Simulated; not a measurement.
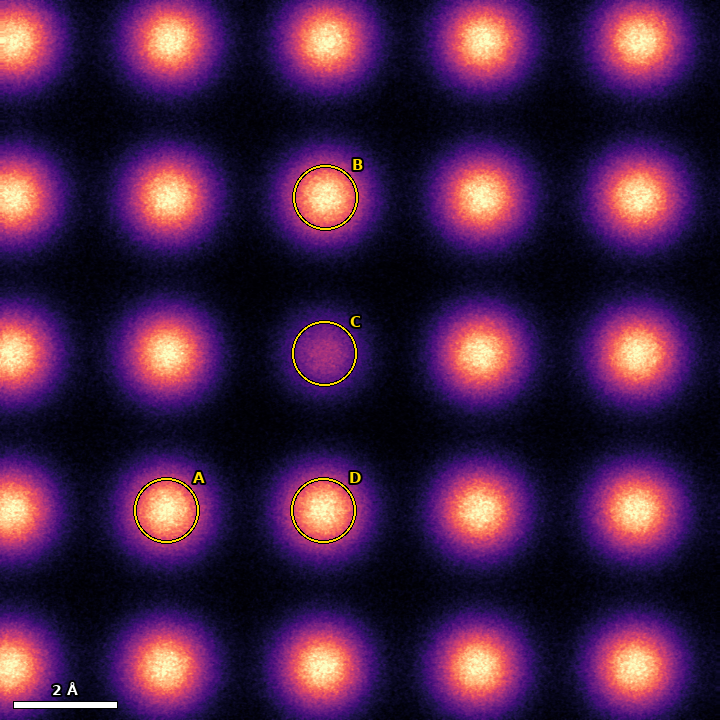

Z-contrast image of InSb (Fm-3m, No. 225) along [001]. The image is simulated as a sum over atoms of Z^1.7, blurred by a 1.30 Å probe (no channelling). The probe carries 25 % of its weight in a tail 2.5 times as wide. Shot noise and a slight drift were added.

The sample is 1 repeat (6.1 Å) thick. One point defect was put into the perfect crystal, without relaxing the atoms around it. Brightness is counted from the darkest point of the image. Host structure: coordinates from a relaxation with DFT, PAW plane waves, r2scan, spin-orbit; the starting structure was generated, so it need not be a known form of this composition.

> Which ringed column holds the defect, and does it scatter more or less than its equals?

C; it scatters less. The column holds 2 atoms (Sb + In) through the sample, and one Sb atom is missing, so its peak drops to about 45 % of that of its equals.

Timing: the run behind this (2 atoms in its input) took 96 s (wall time) on 2 threads of Arm Neoverse N1, with a peak memory of 0.72 GiB. The host was shared, and the program was a development build.
